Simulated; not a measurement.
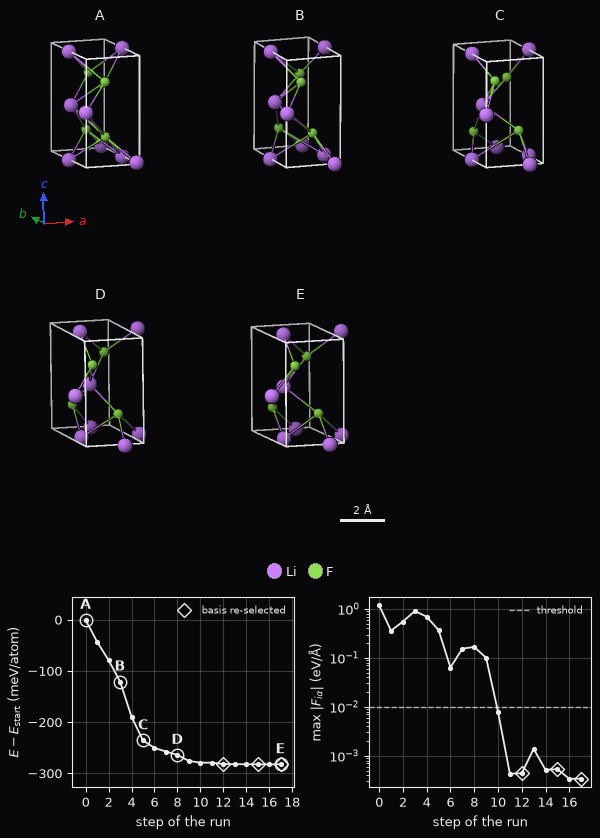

Frames of a relaxation of crystalline LiF (built on the CsCl type), marked on the history of the run. Style: ball-and-stick. Shown: the cell of the calculation, reduced to other axes, slightly off an axis. Lengths and directions refer to the drawn axes.

Case: shaken.

Level of theory: DFT, PBEsol, plane waves, PAW.

Input
```yaml
crystal:
  lattice:
    - [5.0143553001, -0.0022376507, 0.0284764442]
    - [-0.0022376507, 5.0010311129, -0.0178829334]
    - [0.0142382221, -0.0089414667, 2.5737996519]
  atoms:
    - { symbol: Li, position: [0.0146272265, -0.0020691913, -0.0522972946] }
    - { symbol: F, position: [0.227345333, 0.2791831545, 0.4699581585] }
    - { symbol: Li, position: [-0.0031190383, 0.5230262109, -0.009771564] }
    - { symbol: F, position: [0.2270173876, 0.7377723725, 0.5314805127] }
    - { symbol: Li, position: [0.4979227419, -0.0411101664, 0.0210988255] }
    - { symbol: F, position: [0.7471618793, 0.2557703628, 0.528935042] }
    - { symbol: Li, position: [0.4968950196, 0.4963360315, 0.0467104291] }
    - { symbol: F, position: [0.7405589907, 0.7818884165, 0.4954855408] }
kpoints:
  mp_grid: { grid: [4, 4, 8] }
hamiltonian:
  xc: pbesol
scf:
  occupations: { method: fermi_dirac, width: 0.05 }
relax:
  f_tol: 0.01
  cell: {}
  max_steps: 120
```

Run as
```bash
dft run input.yaml --threads 2 --pin off --max-ram 2211MiB --backend cpu --events-out ev --progress --plain --runs-dir out
```

Question: What happens along the run?

Answer: The atom that moves furthest relative to the cell is F2 (0.80 Å along [−2 1 0]). Largest moves by element: F 0.80 Å, Li 0.78 Å. The drawn cell changes as follows: a 2.574 → 2.786 Å (+8.2 %), b 5.001 → 4.827 Å (−3.5 %), c 5.014 → 4.810 Å (−4.1 %), β 89.4° → 90.0°, γ 89.6° → 90.0°; the volume changes by +0.2 %. Among the contacts that change: F2–Li3 2.136 → 3.435 Å, F4–Li5 2.184 → 3.435 Å, Li3–F8 2.239 → 3.435 Å, Li1–F4 2.270 → 3.435 Å. New near contacts form: F2–Li5 (2.55 → 2.01 Å). Near contacts open: F2–Li3 (2.14 → 3.43 Å), F4–Li5 (2.18 → 3.43 Å), Li1–F4 (2.27 → 3.43 Å), Li3–F8 (2.24 → 3.43 Å). Bond angles that change, for instance: F2–Li3–F8 108.2° → 180.0°, F4–Li5–F6 110.3° → 180.0°, F2–Li7–F8 115.6° → 180.0°. The space group (tolerance 0.01 Å) goes from P1 (No. 1) to P6_3/mmc (No. 194). The energy falls by 282 meV per atom in 14 accepted moves (17 points after the start). The largest force component goes from 1.2 to 0.00034 eV/Å. The pressure goes from 1.65 to 0.01 GPa. The SCF was repeated 3 times at an unchanged geometry on a basis and grid sized afresh for the cell, which shifted the energy by 2.8 meV per atom at most. Cost: 74 s on 2 threads of Arm Neoverse V2 (shared host), peak memory 0.37 GiB. Energy changes below include the shifts from bases selected anew. From step 0 to 3: F2 moves most (0.45 Å), volume +1.7 %, energy −120 meV per atom. From step 3 to 5: F8 moves most (0.39 Å), volume +0.6 %, energy −115 meV per atom. From step 5 to 8: Li atoms move most (0.53 Å), volume −0.5 %, energy −28.4 meV per atom. From step 8 to 17: Li7 moves most (0.32 Å), volume −1.5 %, energy −18.4 meV per atom.
